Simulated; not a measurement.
**Run report: BeSe, Wannier-function calculation**

- system: BeSe (4 atoms in the cell)
- method: maximally localised Wannier functions of PBE bands, plane waves, PAW, no spin polarisation

The structure was built on a prototype by a generator. The geometry comes from this level: r2SCAN. It belongs to a series of runs on one base structure; here: anion s p. Figures and captions count atoms from 1; the log counts them from 0 in places.

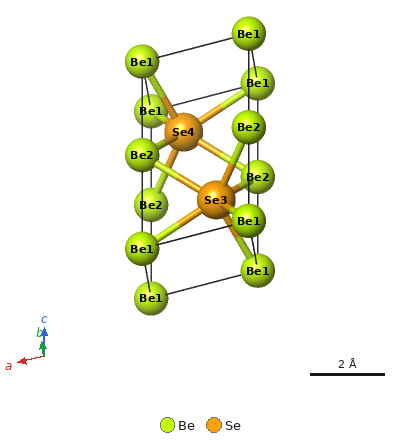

**Figure 1.** The structure (ball-and-stick view of the cell of the calculation, seen at an oblique angle; atoms are numbered from 1 in the order of the input). An atom can appear more than once, as a periodic image.

Input:
```yaml
crystal:
  lattice:
    - [3.514510873, 0.0, 0.0]
    - [-1.7572554365, 3.0436556979, 0.0]
    - [0.0, 0.0, 5.5495459092]
  atoms:
    - { symbol: Be, position: [0.0, 0.0, 0.0] }
    - { symbol: Be, position: [0.0, 0.0, 0.5] }
    - { symbol: Se, position: [0.3333333333, 0.6666666667, 0.25] }
    - { symbol: Se, position: [0.6666666667, 0.3333333333, 0.75] }
kpoints:
  mp_grid: { grid: [6, 6, 4] }
  band_path:
    path:
      - [[0.0, 0.0, 0.0], [0.5, -2.532042065609e-17, 0.0], [0.3333333333333, 0.3333333333333, 0.0], [0.0, 0.0, 0.0], [0.0, 0.0, 0.5], [0.5, -2.532042065609e-17, 0.5], [0.3333333333333, 0.3333333333333, 0.5], [0.0, 0.0, 0.5]]
      - [[0.5, -2.532042065609e-17, 0.5], [0.5, -2.532042065609e-17, 0.0]]
      - [[0.3333333333333, 0.3333333333333, 0.5], [0.3333333333333, 0.3333333333333, 0.0]]
    npoints: 10
hamiltonian:
  xc: pbe
scf:
  occupations: { method: fixed }
  n_extra_bands: 6
output:
  forces: false
  stress: false
  eigenvalues: true
  wannier:
    kmesh: [12, 12, 4]
    projections: [{ species: Se, l: s, shell: 4 }, { species: Se, l: p, shell: 4 }]
    minimise: true
    write_hr: true
    conv_tol: 1.0e-08
    max_iter: 3000
  write_density: true
  write_potential: true
  elf: true
  volumetric_format: npy
```

File wannier.win:
```
! dft wannier90 interface
! projections by site (counted from 0) and shell: 2 4S, 3 4S, 2 4P, 3 4P
! states of the run's bands (counted from 1): 11-18
! their least projectability: 0.8143
num_bands = 8
num_wann  = 8
num_iter  = 2000
conv_tol = 1e-8
conv_window = 5
guiding_centres = true
shell_list = 2 1
write_hr = true

begin unit_cell_cart
Ang
        3.514510873003103                      0.0                      0.0
      -1.7572554365015516        3.043655697897312                      0.0
                      0.0                      0.0             5.5495459092
end unit_cell_cart

begin atoms_frac
Be                       0.0                      0.0                      0.0
Be                       0.0                      0.0                      0.5
Se        0.3333333333333333       0.6666666666666667                     0.25
Se        0.6666666666666667       0.3333333333333333                     0.75
end atoms_frac

mp_grid = 12 12 4
```

Launch command:
```bash
dft run input.yaml --threads 4 --pin off --max-ram 3686MiB --backend cpu --events-out ev --progress --plain --runs-dir out
```

Log:
```
scf.n_extra_bands = 6 over 18 filled bands (N_el = 36.0): the run solves 24 bands
Engine: dft, aarch64-unknown-linux-gnu
Pseudopotentials: kind: paw
Pseudopotential: Be, paw, valence charge 2, recommended cutoff 420 eV (normal), Be.paw
Pseudopotential: Se, paw, valence charge 16, recommended cutoff 420 eV (normal), Se.paw
Functional definition: PBE
  parameter kappa = 0.804
  parameter beta = 0.06672455060314922
  exchange = pbe_x(kappa = kappa, mu = beta*pi^2/3)
  correlation = pbe_c(beta = beta)
Crystal: 4 atoms, lattice volume = 59.363 Å³
Basis set: ecut = 420 eV, 1141 PW (Γ)
Bands: 24, of which v1, the nominal top of the filled ones, is band 18 counted from 1 (17 counted from 0)
Symmetry: 24 space group operations
Space group: P63/mmc (ITA 194), of the structure as read, at distance tolerance 3.9e-5 Å
k-points: 21 of 144
Non-local potential: Be, projectors of the file, l = 0: 2, l = 1: 2, l = 2: 1
Non-local potential: Se, projectors of the file, l = 0: 2, l = 1: 2, l = 2: 3, l = 3: 1
PAW form: soft (Blöchl's): semilocal exchange-correlation on the pseudo side does not see the compensation charge
PAW one-centre angular grid: Be, 110 points (default); XC on 64 Gauss nodes
PAW one-centre angular grid: Se, 590 points (default); XC on 64 Gauss nodes
Initial density: superposition of atomic densities (neutral atoms: chi_scale 0, normalization atom), corrected by the library's trained network
Initial wavefunctions: pseudopotential atomic-orbital guess
Functional: x = pbe(κ = 0.804, μ = 0.2195149727645171), c = pbe(β = 0.06672455060314922)
SCF iter   1: F=—  HF=-11124.853771 eV  |F-HF|=—  |Δ(HF+E_count)|=         —  Δρ=2.15e-3  dr2=2.90e-3  ethr=1.77e-3  ⟨swp⟩=5.0  Hψ=2053  notcnv=0  defer=78
preconditioner: auto → Resta (q_TF=auto, 2.510 Å⁻¹)  ε∞=4.2  [insulator: Δε(μ)=0.473 eV  Ē_g=10.804 eV  n_scr=22 (ndim 8)  ℏωp=19.3 eV  f_vac=0.000  ε∞_Penn≈4.2]
SCF iter   2: F=—  HF=-11124.853268 eV  |F-HF|=—  |Δ(HF+E_count)|=   5.03e-4  Δρ=1.03e-3  dr2=5.84e-4  ethr=8.06e-6  ⟨swp⟩=2.9  Hψ=1030  notcnv=0  defer=82
SCF iter   3: F=—  HF=-11124.853255 eV  |F-HF|=—  |Δ(HF+E_count)|=   1.24e-5  Δρ=3.00e-4  dr2=6.18e-5  ethr=1.62e-6  ⟨swp⟩=2.8  Hψ=881  notcnv=0  defer=81
SCF iter   4: F=—  HF=-11124.853247 eV  |F-HF|=—  |Δ(HF+E_count)|=   7.98e-6  Δρ=9.07e-5  dr2=4.74e-6  ethr=1.72e-7  ⟨swp⟩=2.9  Hψ=842  notcnv=0  defer=38
SCF iter   5: F=—  HF=-11124.853248 eV  |F-HF|=—  |Δ(HF+E_count)|=   5.96e-7  Δρ=1.65e-5  dr2=1.40e-7  ethr=1.32e-8  ⟨swp⟩=2.0  Hψ=634  notcnv=0  defer=38
SCF iter   6: F=-11124.853248 eV  HF=-11124.853248 eV  |F-HF|=2.22e-10  |Δ(HF+E_count)|=   1.80e-8  Δρ=1.91e-6  dr2=1.40e-9  ethr=2.78e-10  ⟨swp⟩=7.1  Hψ=1987  notcnv=0
SCF 1 converged in 6 iterations: F = -11124.853248 eV  dr2 = 1.40e-9
  greatest PAW one-centre occupation: 1.000 electrons in one spin orbital (limit 2), on the Se atom at site 3 (counted from 0), in its partial waves of l = 2
```

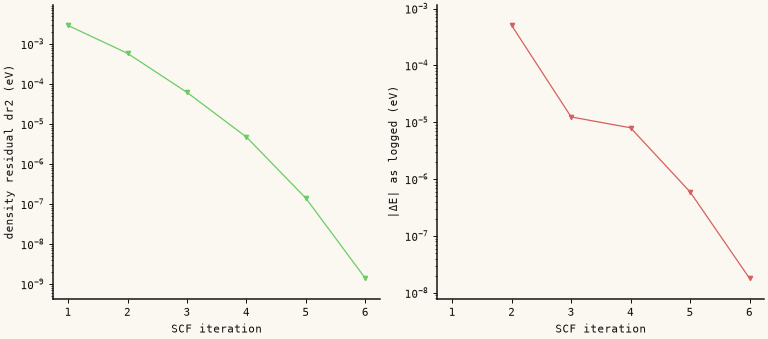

**Figure 2.** Convergence of the self-consistent field: density residual dr2 and size of the energy change against the SCF iteration. The residual falls at every step.

```
NSCF: frozen V_eff on 93 k-points
NSCF: frozen V_eff on 61 k-points
the Wannier pass solved 61 of the 576 points of its mesh, and has the states at the others by symmetry: states obtained by the crystal's operations at points that were solved too leave a residual of 2.33e-13 eV (read by the count's bands and the next), within 6.67e-6 eV
SCF converged after 6 iterations
Free energy (F): -11124.853248 eV
Harris-Foulkes:  -11124.853248 eV  (|F-HF|=2.22e-10)
Internal energy: -11124.853248 eV  (E = F + TS)
E sigma→0 (E₀):  -11124.853248 eV
Fermi energy:    9.821544 eV
--- Per-component energies (eV) ---
  E_band       = -693.011908
  E_kinetic    = 276.809095
  E_local      = -4680.972325  (includes V_loc(G=0)·N_el)
  E_nonlocal   = -1184.485293
  E_hartree    = 2348.731039
  E_xc         = -248.111319
  E_vxc        = -238.472696  (∫ρ·V_xc dr)
  E_paw        = -3940.586368  (= ΣΔE_a)
  E_vpaw       = 436.649990  (= ΣTr[D̂ρ^β])
  E_aug_tail   = -0.001135  (compensation charges beyond the density's cutoff)
  E_ewald      = -3696.236941
  E_smearing   = -0.000000  (= −TS)
  E_closure    = -0.000000  (closes the sum)
  Σ components = -11124.853248   (vs F -11124.853248, Δ=0.00e0)
--- Band table (eV; the first three rows and the last of 21) ---
  k-point 0: bands = ["-37.6738", "-37.6738", "-37.6736", "-37.6736", "-37.6658", "-37.6658", "-37.6639", "-37.6639", "-37.6593", "-37.6587", "-5.3760", "-3.3339", "2.6967", "8.8769", "8.8769", "8.9804", "8.9804", "9.8215", "12.2484", "12.6455", "14.9726", "14.9726", "15.0008", "15.0008"]
  k-point 1: bands = ["-37.6738", "-37.6738", "-37.6736", "-37.6736", "-37.6655", "-37.6655", "-37.6641", "-37.6641", "-37.6592", "-37.6588", "-5.1621", "-3.7712", "3.5908", "8.2263", "8.9312", "8.9312", "9.0069", "9.0069", "12.4293", "13.0597", "14.5597", "14.5597", "14.5800", "14.5800"]
  k-point 2: bands = ["-37.6737", "-37.6737", "-37.6737", "-37.6737", "-37.6648", "-37.6648", "-37.6648", "-37.6648", "-37.6590", "-37.6590", "-4.5634", "-4.5634", "5.6991", "5.6991", "9.0111", "9.0111", "9.0111", "9.0111", "12.8625", "12.8625", "14.2359", "14.2359", "14.2359", "14.2359"]
  k-point 20: bands = ["-37.6727", "-37.6727", "-37.6725", "-37.6725", "-37.6655", "-37.6655", "-37.6653", "-37.6653", "-37.6577", "-37.6577", "-2.8700", "-2.8700", "3.7583", "3.7583", "3.9236", "3.9236", "9.0971", "9.0971", "12.9756", "12.9756", "13.2952", "13.2952", "17.3173", "17.3173"]
Wannier search: line search 1 of at most 3000: gauge-dependent spread (as the search counts it) 4.8445919 Å², largest recent change 6.6e-1 Å² and fall left 2.3e-3 Å² against conv_tol 1.0e-8 Å², 0 stops escaped
```

File rho_z.tsv:
```
# z_ang	rho[e/angstrom^3]
# format = dft-planar-average/11
# lattice	3.514510873	0.000000000	0.000000000
# lattice	-1.757255437	3.043655698	0.000000000
# lattice	0.000000000	0.000000000	5.549545909
# sites	4
# site	4	0.000000000	0.000000000	0.000000000
# site	4	0.000000000	0.000000000	2.774772955
# site	34	-0.000000000	2.029103799	1.387386477
# site	34	1.757255437	1.014551899	4.162159432
0.000000	1.536105e-1
0.138739	1.607105e-1
0.277477	1.811282e-1
0.416216	2.144671e-1
0.554955	2.590458e-1
0.693693	3.260254e-1
0.832432	4.526183e-1
0.971171	7.043691e-1
1.109909	1.133100e0
1.248648	1.626605e0
1.387386	1.858959e0
1.526125	1.626605e0
1.664864	1.133100e0
1.803602	7.043691e-1
1.942341	4.526183e-1
2.081080	3.260254e-1
2.219818	2.590458e-1
2.358557	2.144671e-1
2.497296	1.811282e-1
2.636034	1.607105e-1
2.774773	1.536105e-1
2.913512	1.607105e-1
3.052250	1.811282e-1
3.190989	2.144671e-1
3.329728	2.590458e-1
3.468466	3.260254e-1
3.607205	4.526183e-1
3.745943	7.043691e-1
3.884682	1.133100e0
4.023421	1.626605e0
4.162159	1.858959e0
4.300898	1.626605e0
4.439637	1.133100e0
4.578375	7.043691e-1
4.717114	4.526183e-1
4.855853	3.260254e-1
4.994591	2.590458e-1
5.133330	2.144671e-1
5.272069	1.811282e-1
5.410807	1.607105e-1
```

File v_z.tsv:
```
# z_ang	v_es[eV]	v_tot[eV]
# format = dft-planar-average/11
# xc	pbe
# density_cutoff_ev	1680
# datasets	Be=:simpson_from_first_knot:soft	Se=:simpson_from_first_knot:soft
# lattice	3.514510873	0.000000000	0.000000000
# lattice	-1.757255437	3.043655698	0.000000000
# lattice	0.000000000	0.000000000	5.549545909
# sites	4
# site	4	0.000000000	0.000000000	0.000000000
# site	4	0.000000000	0.000000000	2.774772955
# site	34	-0.000000000	2.029103799	1.387386477
# site	34	1.757255437	1.014551899	4.162159432
0.000000	5.032524e0	-4.214509e0
0.138739	5.258910e0	-4.016228e0
0.277477	5.812479e0	-3.547681e0
0.416216	6.290899e0	-3.234743e0
0.554955	6.307765e0	-3.563890e0
0.693693	5.976836e0	-4.335589e0
0.832432	5.659149e0	-5.066891e0
0.971171	5.569623e0	-5.577467e0
1.109909	5.600466e0	-5.930623e0
1.248648	5.636706e0	-6.161123e0
1.387386	5.653132e0	-6.238198e0
1.526125	5.636706e0	-6.161123e0
1.664864	5.600466e0	-5.930623e0
1.803602	5.569623e0	-5.577467e0
1.942341	5.659149e0	-5.066891e0
2.081080	5.976836e0	-4.335589e0
2.219818	6.307765e0	-3.563890e0
2.358557	6.290899e0	-3.234743e0
2.497296	5.812479e0	-3.547681e0
2.636034	5.258910e0	-4.016228e0
2.774773	5.032524e0	-4.214509e0
2.913512	5.258910e0	-4.016228e0
3.052250	5.812479e0	-3.547681e0
3.190989	6.290899e0	-3.234743e0
3.329728	6.307765e0	-3.563890e0
3.468466	5.976836e0	-4.335589e0
3.607205	5.659149e0	-5.066891e0
3.745943	5.569623e0	-5.577467e0
3.884682	5.600466e0	-5.930623e0
4.023421	5.636706e0	-6.161123e0
4.162159	5.653132e0	-6.238198e0
4.300898	5.636706e0	-6.161123e0
4.439637	5.600466e0	-5.930623e0
4.578375	5.569623e0	-5.577467e0
4.717114	5.659149e0	-5.066891e0
4.855853	5.976836e0	-4.335589e0
4.994591	6.307765e0	-3.563890e0
5.133330	6.290899e0	-3.234743e0
5.272069	5.812479e0	-3.547681e0
5.410807	5.258910e0	-4.016228e0
```

File wannier.spreads.toml:
```
omega_i_ang2 = 13.630586316632275
omega_d_ang2 = 0.021823109301318446
omega_od_ang2 = 2.025064214529196
omega_total_ang2 = 15.67747364046279
least_projectability = 0.8142603389964755
b_vectors_match_mmn = true
n_iter = 29
converged = true
rejected_fitted_steps = 0

[[wannier]]
r = [1.1890929063038294, 0.6865230706482182, 4.317607711829184]
spread = 1.850899354568643

[[wannier]]
r = [0.5681624790197725, 2.3571325059405988, 1.5428350256144692]
spread = 1.8508993568004595

[[wannier]]
r = [2.325417577330954, 0.6865231557375305, 4.3176086224389385]
spread = 1.8508995229588159

[[wannier]]
r = [0.00000014320401484912082, 1.3730464922157182, 1.5428354198023455]
spread = 1.850899545803407

[[wannier]]
r = [1.7572553684663874, 1.6706088644269117, 4.317609195875089]
spread = 1.8508997315331932

[[wannier]]
r = [-0.5681619548529743, 2.3571322561615733, 1.5428362990701578]
spread = 1.8508998626661697

[[wannier]]
r = [-0.0000006633260999161763, 2.0291039376204503, 0.9099427613815924]
spread = 2.2860380086745513

[[wannier]]
r = [1.757255890099379, 1.0145525019939052, 3.6847157923596807]
spread = 2.2860382574600706

[[curvature_check]]
after_line_search = 13
omega_tilde_before_ang2 = 3.455448028760411
krylov_steps = 46
lowest_ritz_value_ang2 = -2.5672436116566413
residual_ang2 = 1.889503370281678e-17
settled = true
first_negative_step = 3
curvature_along_ang2 = -2.0846036750935473
angle_rad = 0.8594317422755284
omega_tilde_after_ang2 = 2.3250822716699986
outcome = "escaped"

[[curvature_check]]
after_line_search = 29
omega_tilde_before_ang2 = 2.0468873238305147
krylov_steps = 39
lowest_ritz_value_ang2 = 0.3585171739274522
residual_ang2 = 2.0865958538323684e-9
settled = true
outcome = "no-negative-curvature"
```

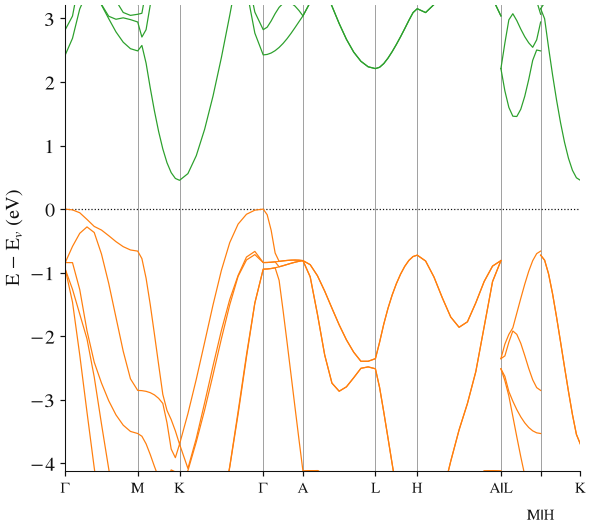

**Figure 3.** Band structure along Γ–M–K–Γ–A–L–H–A|L–M|H–K, with energies from the valence-band top. There is a gap of 0.45 eV on this path, indirect, from Γ to K.

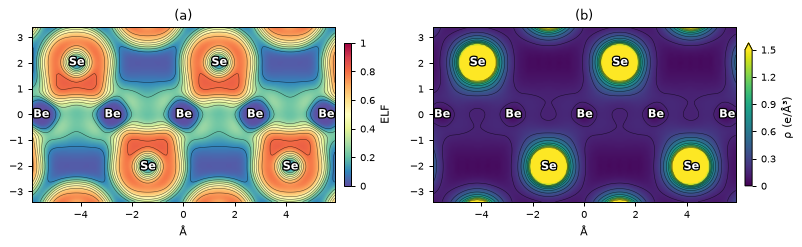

**Figure 4.** (a) ELF; (b) valence pseudo-density on the (110) plane of the conventional cell. Be–Se (2.46 Å): ρ at the midpoint is about 0.39 e/Å³; the ELF is about 0.80 at the midpoint. Away from the nuclei the density in this plane falls to 0.04 e/Å³ at its lowest. In a PAW calculation such maps are meaningful between the atoms, not at the nuclei.

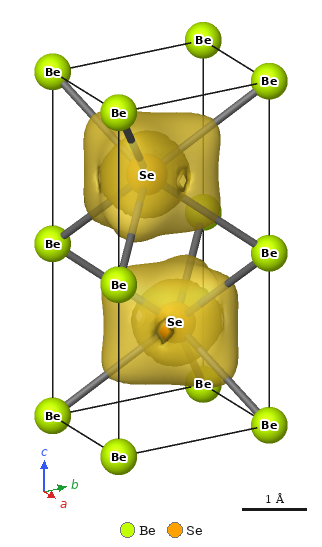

**Figure 5.** Isosurface of the ELF at 0.75 (yellow), seen slightly off an axis. Core shells and regions of very low density are left out. Sticks mark near contacts. The outline is the cell set on symmetry axes. Values along some short contacts: Be–Se (2.46 Å): the ELF is about 0.80 at the midpoint.

Key numbers:

| quantity | value |
| --- | --- |
| outcome | converged |
| space group (tolerance 0.01 Å) | P6₃/mmc (194) |
| electrons treated | 36 |
| free energy | −11124.8532 eV |
| total spread of the Wannier functions | 15.677 Å² |
| Fermi energy | 9.822 eV |
| gap on the k-point mesh | 0.45 eV |
| hardware | 4 threads of Arm Neoverse V1, 24 GiB of memory available, shared host |
| wall time | 4.3 s (CPU time 15 s) |
| peak memory | 0.52 GiB |
